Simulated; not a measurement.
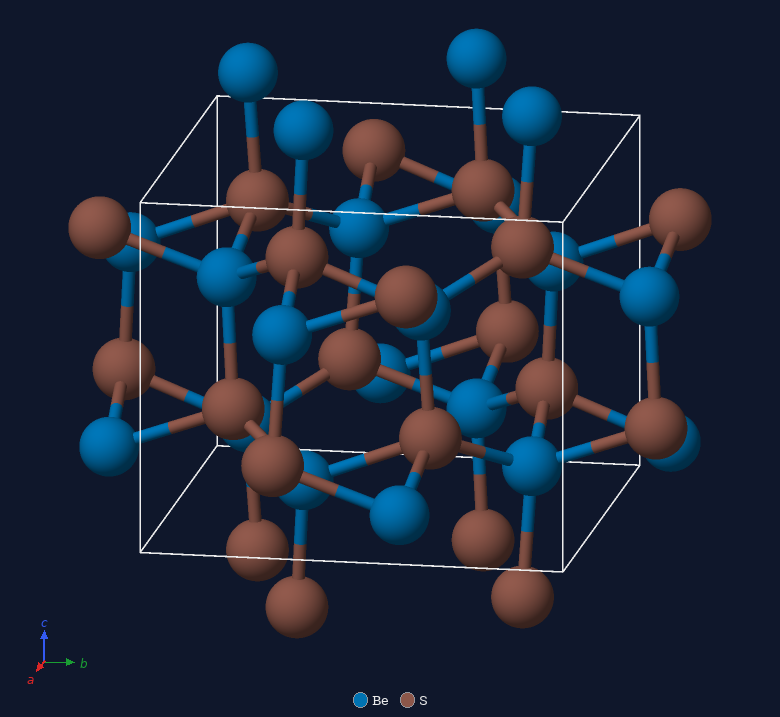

BeS (space group I4cm, No. 108): the input geometry of an electronic-structure calculation (not necessarily at equilibrium); the starting structure was generated, so it need not be a known form of this composition.

Bonds are taken as Be–S below 2.4 Å; no other contact counts. The graph is simplified in the usual way: terminal and isolated atoms are pruned, two-connected atoms become edges.

What kind of net remains, and which atoms are its nodes?

Answer. A uninodal 4-connected, three-periodic net: Be and S are 4-connected nodes.

Is the net interpenetrated?

Answer. It is a single net, without interpenetration.

How many nodes does the smallest cycle have?

Answer. Four.

The simplified net, drawn on the atoms' positions. Nodes are coloured by element. Edges to nodes outside the piece are drawn as stubs.

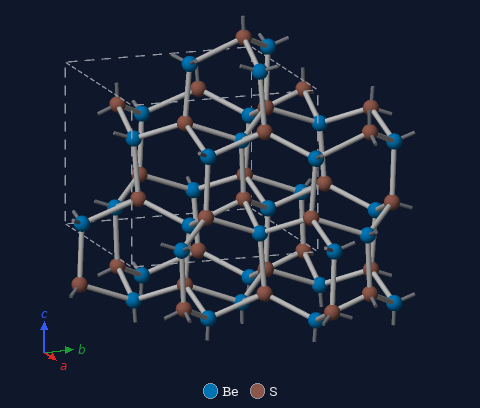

Timing: the PBE single point behind this (8 atoms in its input) took 3 min (wall time) on one thread of Arm Neoverse V1, with a peak memory of 0.53 GiB. The host was shared, and the program was a development build.
